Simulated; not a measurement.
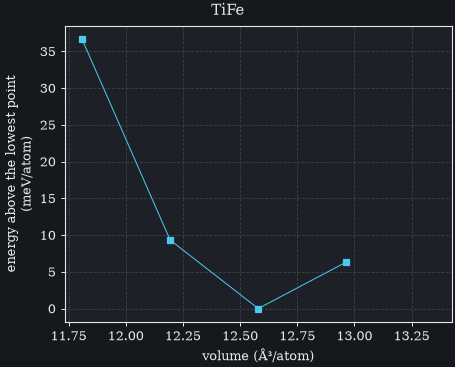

Plotted: energy above the lowest point against volume for TiFe, space group Pm-3m (No. 221) (one of a set of cubic test structures, which need not be the stable phase).

Computed with a development build: equation of state of a cubic crystal from periodic Kohn-Sham density functional theory without spin, third-order Birch-Murnaghan fit to the free energies; pressure corrected for the finite basis. Level: HSE06.

- structure type: CsCl
- atoms in cell: 2
- space group number: 221
- lattice centring: simple cubic
- k mesh: 4×4×4
- occupation method: Fermi–Dirac
- occupation width: 0.1 eV
- wave cutoff: 700 eV
- datasets: hard PAW
- density tolerance: 1e-10 eV
- bands: 18
- density cutoff ratio: 4
- search for lower states: default
- exchange singularity: regularized

The point at volume 13.35 Å³/atom is left out of the plot. What does the calculation give there?

```tsv
volume (Å³/atom)	energy above the lowest point (meV/atom)
13.35	26.2
```

Note: coarse k-mesh, values are not converged in k; pseudopotentials made with PBE, not this functional; run without spin, though Fe often carries a moment.
